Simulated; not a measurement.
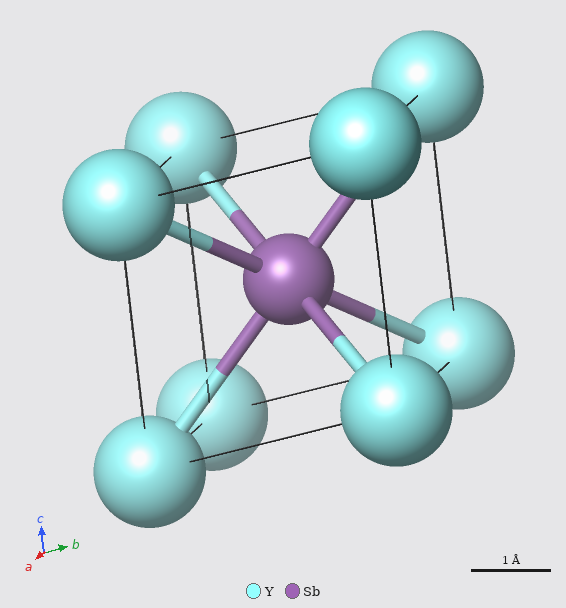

We look at a ball-and-stick model of the crystal slightly off an axis. The simulation cell is outlined; an atom on or near a face, edge or corner is repeated at each equivalent position.

```yaml
crystal:
  lattice:
    - [0.00000, 3.10724, 3.10724]
    - [3.10724, 0.00000, 3.10724]
    - [3.10724, 3.10724, 0.00000]
  atoms:
    - { symbol: Y, position: [0.00000, 0.00000, 0.00000] }
    - { symbol: Sb, position: [0.50000, 0.50000, 0.50000] }
```

Method: DFT, PAW plane waves, r2SCAN; plane waves to 500 eV, a 9×9×9 mesh of k-points, Gaussian smearing of 0.06 eV, no spin polarisation.

### Predict the Bader charges.

Y +1.75 e; Sb -1.75 e.

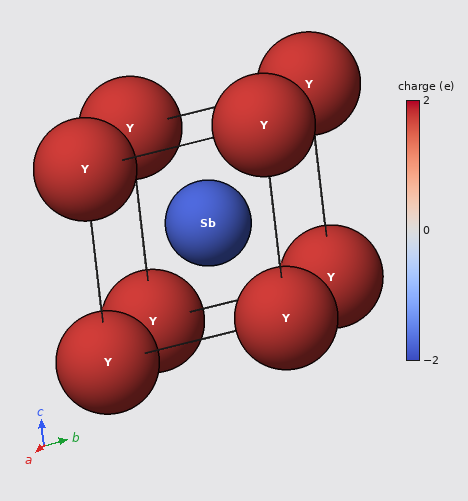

The atoms coloured by those charges.

Where the cell comes from: a generated cell, made by putting these elements into a known structure type (the compound may or may not exist in this form). No relaxation was applied. An electronic-structure calculation with the program was run on it.

Time and hardware: the run behind this (2 atoms in its input) took 16 s of wall time on one thread (processor not recorded). The program was a development build.
